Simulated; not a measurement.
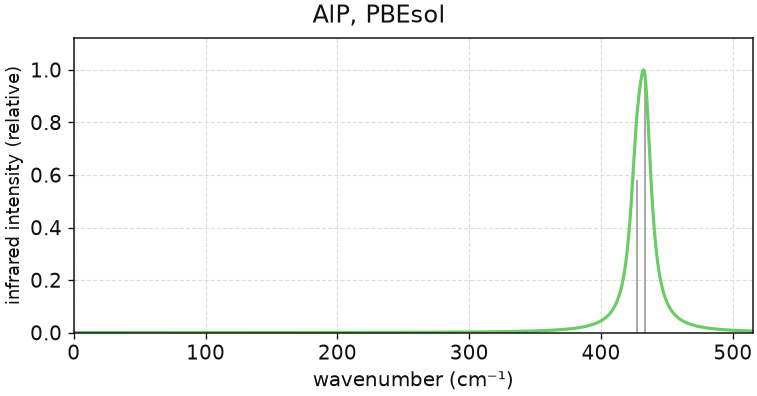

Plotted: infrared spectrum of the zone-centre phonons for AlP, space group P6_3mc (No. 186) (cell built by us, not taken from a database). Lines are broadened by Lorentzians of 12 cm⁻¹ full width; the spectrum is scaled to its strongest line. These are zero-field (TO) frequencies; inactive modes don't show.

Structure:
```yaml
crystal:
  lattice:
    - [3.86107, 0.00000, 0.00000]
    - [-1.93054, 3.34379, 0.00000]
    - [0.00000, 0.00000, 6.33899]
  atoms:
    - { symbol: Al, position: [0.33333, 0.66667, 0.00009] }
    - { symbol: Al, position: [0.66667, 0.33333, 0.50009] }
    - { symbol: P, position: [0.33333, 0.66667, 0.37491] }
    - { symbol: P, position: [0.66667, 0.33333, 0.87491] }
```

Calculation: perturbation theory at the zone centre of a relaxed insulator, optical modes (intensities summed over a level), dielectric tensors and Born charges, a negative frequency is imaginary, spin-unpolarised plane waves. Level: PBEsol.

```
            setting   value
periodic directions       3
         potentials     PAW
        wave cutoff  420 eV
             k mesh   6×6×4
```

### Which are the strongest infrared lines?

The strongest infrared line is at 433.2 cm⁻¹, followed by 427.0 (58 % of it).

Limits of the calculation: response not fully shown to be converged on the k mesh.

The PBEsol phonon run behind this took 48 s of wall time on 2 threads of Arm Neoverse V1, with a peak memory of 0.63 GiB. Launch command: `dft run input.yaml --threads 2 --pin off --max-ram 2211MiB --backend cpu --events-out ev --progress --plain --runs-dir out`. The host was shared with other jobs. The program was a development build.
